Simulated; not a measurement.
**What a change does: single-point calculation on In$_{3}$GaP$_{4}$**

System: In$_{3}$GaP$_{4}$ (P-4m2, 8 atoms in the cell).
Method of run A: DFT PBE, scalar-relativistic, plane waves, PAW, no spin polarisation.

The structure was made by a generator, so it may or may not be a known phase. Text and figures count atoms from 1; the logs count them from 0 in places.

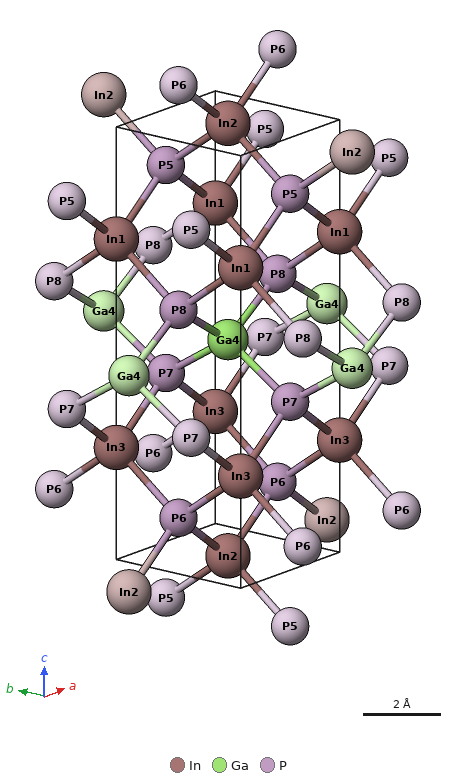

The structure (ball-and-stick view of the cell of the calculation, seen at an oblique angle; neighbours outside the cell are drawn fainter; atoms are numbered from 1 in the order of the input). An atom can appear more than once, as a periodic image. Near neighbours in the periodic cell (some may lie outside the picture): In has 4 P at 2.56 to 2.57 Å; Ga has 4 P at 2.44 Å; P has 4 In at 2.56 Å; P has 2 Ga at 2.44 Å and 2 In at 2.57 Å.

**Input file, run A**
```yaml
crystal:
  lattice:
    - [4.1268332, 0.0, 0.0]
    - [0.0, 4.1268332, 0.0]
    - [0.0, 0.0, 11.7397807]
  atoms:
    - { symbol: In, position: [0.0, 0.0, 0.740859] }
    - { symbol: In, position: [0.5, 0.5, 0.0] }
    - { symbol: In, position: [0.0, 0.0, 0.259141] }
    - { symbol: Ga, position: [0.5, 0.5, 0.5] }
    - { symbol: P, position: [0.5, 0.0, 0.870402] }
    - { symbol: P, position: [0.0, 0.5, 0.129598] }
    - { symbol: P, position: [0.5, 0.0, 0.38955] }
    - { symbol: P, position: [0.0, 0.5, 0.61045] }
basis:
  ecutwfc: 420
kpoints:
  mp_grid: { grid: [4, 4, 1] }
hamiltonian:
  xc: pbe
scf:
  occupations: { method: gaussian, width: 0.1 }
  lower_state_search: "off"
output:
  forces: true
  stress: true
  eigenvalues: true
```

Command:
```bash
dft run input.yaml --threads 4 --pin off --max-ram 8192MiB --backend cpu --events-out ev --progress --plain --runs-dir out
```

Hardware: 4 threads of Arm Neoverse V2, 24 GiB of memory available, shared host.

**Output, shortened to warnings, some set-up lines, iterations and results (run A)**
```
Basis set: ecut = 420 eV, 3887 PW (Γ), exchange–correlation on 60×60×160 points (8 copies of the dense FFT grid, shifted against one another)
Symmetry: 8 space group operations
k-points: 6 of 16
Initial density: superposition of atomic densities (neutral atoms: chi_scale 0, normalization atom), corrected by the library's trained network
[...]
SCF iter   1: F=—  HF=-23601.254998 eV  |F-HF|=—  |Δ(HF+E_count)|=         —  Δρ=1.28e-3  dr2=5.63e-3  ethr=1.77e-3  ⟨swp⟩=8.2  Hψ=1244  notcnv=0
SCF iter   2: F=—  HF=-23601.251435 eV  |F-HF|=—  |Δ(HF+E_count)|=   3.56e-3  Δρ=6.56e-4  dr2=1.24e-3  ethr=7.82e-6  ⟨swp⟩=2.8  Hψ=552  notcnv=0
SCF iter   3: F=—  HF=-23601.251538 eV  |F-HF|=—  |Δ(HF+E_count)|=   1.03e-4  Δρ=3.35e-4  dr2=2.52e-4  ethr=1.72e-6  ⟨swp⟩=2.0  Hψ=459  notcnv=0
SCF iter   4: F=—  HF=-23601.251564 eV  |F-HF|=—  |Δ(HF+E_count)|=   2.57e-5  Δρ=1.25e-4  dr2=5.25e-5  ethr=3.50e-7  ⟨swp⟩=2.0  Hψ=455  notcnv=0
SCF iter   5: F=—  HF=-23601.251597 eV  |F-HF|=—  |Δ(HF+E_count)|=   3.34e-5  Δρ=4.52e-5  dr2=7.31e-6  ethr=7.30e-8  ⟨swp⟩=2.0  Hψ=330  notcnv=0
SCF iter   6: F=—  HF=-23601.251609 eV  |F-HF|=—  |Δ(HF+E_count)|=   1.12e-5  Δρ=1.62e-5  dr2=1.04e-6  ethr=1.02e-8  ⟨swp⟩=2.2  Hψ=376  notcnv=0
SCF iter   7: F=—  HF=-23601.251609 eV  |F-HF|=—  |Δ(HF+E_count)|=   8.78e-7  Δρ=5.10e-6  dr2=1.08e-7  ethr=1.45e-9  ⟨swp⟩=2.0  Hψ=462  notcnv=0
SCF iter   8: F=-23601.251609 eV  HF=-23601.251609 eV  |F-HF|=4.71e-9  |Δ(HF+E_count)|=   7.82e-8  Δρ=1.35e-6  dr2=4.19e-9  ethr=1.39e-10  ⟨swp⟩=10.2  Hψ=1053  notcnv=0
SCF 1 converged in 8 iterations: F = -23601.251609 eV  dr2 = 4.19e-9
SCF converged after 8 iterations
Free energy (F): -23601.251609 eV
Harris-Foulkes:  -23601.251609 eV  (|F-HF|=4.71e-9)
Internal energy: -23601.251605 eV  (E = F + TS)
E sigma→0 (E₀):  -23601.251607 eV
Entropy (-TS):   -0.000004 eV (-0.001 meV/atom)
Fermi energy:    6.822409 eV
--- Per-component energies (eV) ---
  E_band       = -245.731880
  E_kinetic    = 1122.475835
  E_local      = -6551.688209  (includes V_loc(G=0)·N_el)
  E_nonlocal   = 1663.134455
  E_hartree    = 2736.793081
  E_xc         = -958.061247
  E_vxc        = -595.307381  (∫ρ·V_xc dr)
  E_paw        = -16734.983749  (= ΣΔE_a)
  E_vpaw       = -1357.933284  (= ΣTr[D̂ρ^β])
  E_aug_tail   = -0.000028  (compensation charges beyond the density's cutoff)
  E_ewald      = -4878.921745
  E_smearing   = -0.000004  (= −TS)
  E_closure    = -0.000000  (closes the sum)
  Σ components = -23601.251609   (vs F -23601.251609, Δ=0.00e0)
--- Forces (eV/Å), atoms counted from 1 ---
  atom   1  In    -0.00000000     0.00000000    -0.00510721
  atom   2  In     0.00000000     0.00000000     0.00000000
  atom   3  In     0.00000000     0.00000000     0.00510721
  atom   4  Ga    -0.00000000     0.00000000     0.00000000
  atom   5  P      0.00000000     0.00000000     0.00192229
  atom   6  P      0.00000000     0.00000000    -0.00192229
  atom   7  P      0.00000000     0.00000000     0.02619094
  atom   8  P     -0.00000000     0.00000000    -0.02619094
  max |Σ_I F_I| component: 6.62e-24 eV/Å
--- Stress (GPa, compression-positive) ---
        0.189657       0.000000       0.000000
        0.000000       0.189657       0.000000
        0.000000       0.000000      -0.456539
  P = ⅓ Tr σ = -0.0257 GPa (-0.257 kbar)
```

The input of run B differs as follows (lines with − go, lines with + come):
```diff
-  mp_grid: { grid: [4, 4, 1] }
+  mp_grid: { grid: [4, 4, 2] }
```

Predict how the results change.

The free energy of run B is 2.9 meV per atom lower, which measures how much it depends on this numerical setting. The number of SCF iterations is the same. The irreducible k-points go from 6 to 12.

**Output, shortened to warnings, some set-up lines, iterations and results (run B)**
```
Basis set: ecut = 420 eV, 3887 PW (Γ), exchange–correlation on 60×60×160 points (8 copies of the dense FFT grid, shifted against one another)
Symmetry: 8 space group operations
k-points: 12 of 32
Initial density: superposition of atomic densities (neutral atoms: chi_scale 0, normalization atom), corrected by the library's trained network
[...]
SCF iter   1: F=—  HF=-23601.279866 eV  |F-HF|=—  |Δ(HF+E_count)|=         —  Δρ=1.32e-3  dr2=6.71e-3  ethr=1.77e-3  ⟨swp⟩=7.8  Hψ=2428  notcnv=0
SCF iter   2: F=—  HF=-23601.274291 eV  |F-HF|=—  |Δ(HF+E_count)|=   5.57e-3  Δρ=7.10e-4  dr2=1.35e-3  ethr=9.32e-6  ⟨swp⟩=2.9  Hψ=1101  notcnv=0  defer=2
SCF iter   3: F=—  HF=-23601.274350 eV  |F-HF|=—  |Δ(HF+E_count)|=   5.94e-5  Δρ=3.35e-4  dr2=2.76e-4  ethr=1.88e-6  ⟨swp⟩=2.0  Hψ=919  notcnv=0  defer=2
SCF iter   4: F=—  HF=-23601.274396 eV  |F-HF|=—  |Δ(HF+E_count)|=   4.52e-5  Δρ=1.31e-4  dr2=5.75e-5  ethr=3.84e-7  ⟨swp⟩=2.0  Hψ=910  notcnv=0  defer=2
SCF iter   5: F=—  HF=-23601.274431 eV  |F-HF|=—  |Δ(HF+E_count)|=   3.55e-5  Δρ=5.34e-5  dr2=9.11e-6  ethr=7.99e-8  ⟨swp⟩=2.0  Hψ=923  notcnv=0  defer=2
SCF iter   6: F=—  HF=-23601.274445 eV  |F-HF|=—  |Δ(HF+E_count)|=   1.40e-5  Δρ=1.71e-5  dr2=1.18e-6  ethr=1.26e-8  ⟨swp⟩=2.0  Hψ=928  notcnv=0  defer=2
SCF iter   7: F=—  HF=-23601.274446 eV  |F-HF|=—  |Δ(HF+E_count)|=   1.00e-6  Δρ=5.78e-6  dr2=1.31e-7  ethr=1.64e-9  ⟨swp⟩=2.2  Hψ=927  notcnv=0  defer=2
SCF iter   8: F=-23601.274446 eV  HF=-23601.274446 eV  |F-HF|=6.99e-9  |Δ(HF+E_count)|=   1.10e-7  Δρ=1.47e-6  dr2=5.21e-9  ethr=1.39e-10  ⟨swp⟩=10.4  Hψ=2125  notcnv=0
SCF 1 converged in 8 iterations: F = -23601.274446 eV  dr2 = 5.21e-9
SCF converged after 8 iterations
Free energy (F): -23601.274446 eV
Harris-Foulkes:  -23601.274446 eV  (|F-HF|=6.99e-9)
Internal energy: -23601.274444 eV  (E = F + TS)
E sigma→0 (E₀):  -23601.274445 eV
Entropy (-TS):   -0.000002 eV (-0.000 meV/atom)
Fermi energy:    6.821688 eV
--- Per-component energies (eV) ---
  E_band       = -245.685130
  E_kinetic    = 1122.428097
  E_local      = -6551.717887  (includes V_loc(G=0)·N_el)
  E_nonlocal   = 1663.119049
  E_hartree    = 2736.787083
  E_xc         = -958.098370
  E_vxc        = -595.347732  (∫ρ·V_xc dr)
  E_paw        = -16734.870645  (= ΣΔE_a)
  E_vpaw       = -1357.741406  (= ΣTr[D̂ρ^β])
  E_aug_tail   = -0.000028  (compensation charges beyond the density's cutoff)
  E_ewald      = -4878.921745
  E_smearing   = -0.000002  (= −TS)
  E_closure    = 0.000000  (closes the sum)
  Σ components = -23601.274446   (vs F -23601.274446, Δ=0.00e0)
--- Forces (eV/Å), atoms counted from 1 ---
  atom   1  In     0.00000000     0.00000000     0.00013422
  atom   2  In     0.00000000     0.00000000     0.00000000
  atom   3  In     0.00000000     0.00000000    -0.00013422
  atom   4  Ga     0.00000000     0.00000000     0.00000000
  atom   5  P     -0.00000000     0.00000000    -0.00043697
  atom   6  P      0.00000000     0.00000000     0.00043697
  atom   7  P      0.00000000     0.00000000     0.01670946
  atom   8  P      0.00000000     0.00000000    -0.01670946
  max |Σ_I F_I| component: 3.93e-24 eV/Å
--- Stress (GPa, compression-positive) ---
        0.216811       0.000000      -0.000000
        0.000000       0.216811       0.000000
       -0.000000       0.000000      -0.352376
  P = ⅓ Tr σ = 0.0271 GPa (0.271 kbar)
```

**The two runs side by side**

| quantity | run A | run B |
| --- | --- | --- |
| outcome | converged | converged |
| free energy per atom (eV) | −2950.1565 | −2950.1593 |
| gap on the mesh (eV) | 0.56 | 0.56 |
| pressure (GPa) | −0.03 | 0.03 |
| largest force (eV/Å) | 0.026 | 0.017 |
| SCF iterations | 8 | 8 |
| irreducible k-points | 6 | 12 |
| plane waves at Γ | 3887 | 3887 |
| wall time (shared host) | 1.3 s | 2.3 s |
